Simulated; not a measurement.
SnPbO₃

```xyz
5
Lattice="4.0756 0.0000 0.0000 0.0000 4.0756 0.0000 0.0000 0.0000 4.0756" Properties=species:S:1:pos:R:3 pbc="T T T"
Pb    0.0000    0.0000    0.0000
Sn    2.0378    2.0378    2.0378
O     2.0378    2.0378    0.0000
O     2.0378    0.0000    2.0378
O     0.0000    2.0378    2.0378
```

Space group Pm-3m; started from the cubic perovskite prototype, which need not be the ambient phase.

Computed with an electronic-structure code, DFT, r2SCAN, plane waves, PAW.

Q: What can the converged valence pseudo-density and electron localisation function tell about the bonding?

A: Sn–O (2.04 Å): ρ is about 0.67 e/Å³ halfway; the ELF peaks at about 0.80 in the valence shell of O, 0.6 Å from its nucleus, and is about 0.20 at the midpoint (no shared electron pair shows on this line).
Pb–O (2.88 Å): the density is about 0.15 e/Å³ at the midpoint; the ELF is about 0.10 at the midpoint (no localised pair shows between them).

Q: Metal or insulator at this level of theory?

A: It is gapped, with a Kohn–Sham gap of 2.2 eV at the computed k-points, an upper bound to the gap of this method.

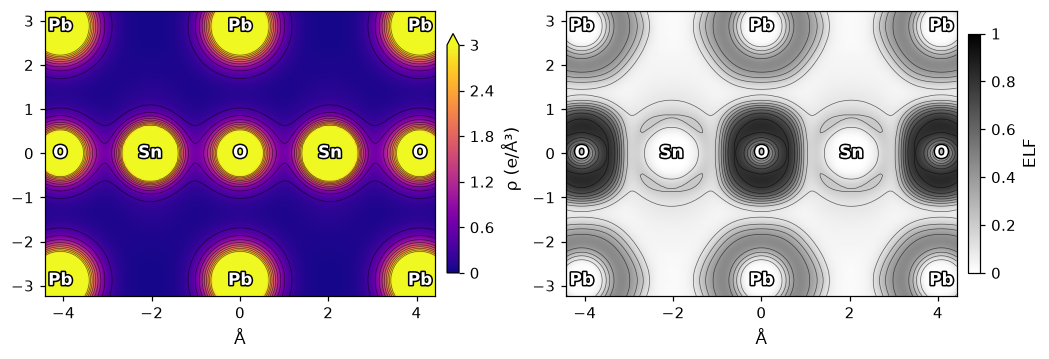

Computed valence pseudo-density and electron localisation function on the (011̄) plane of the conventional cell, in this order. 

Run time: the r2SCAN relaxation behind this (5 atoms in its input) took 17 s on 2 threads of AMD EPYC 7R13 (Zen 3), with a peak memory of 0.56 GiB. The command was `dft run input.yaml --threads 2 --pin off --max-ram 29491MiB --backend cpu --events-out ev --progress --plain --runs-dir out`. The host was shared, and the program was a development build.
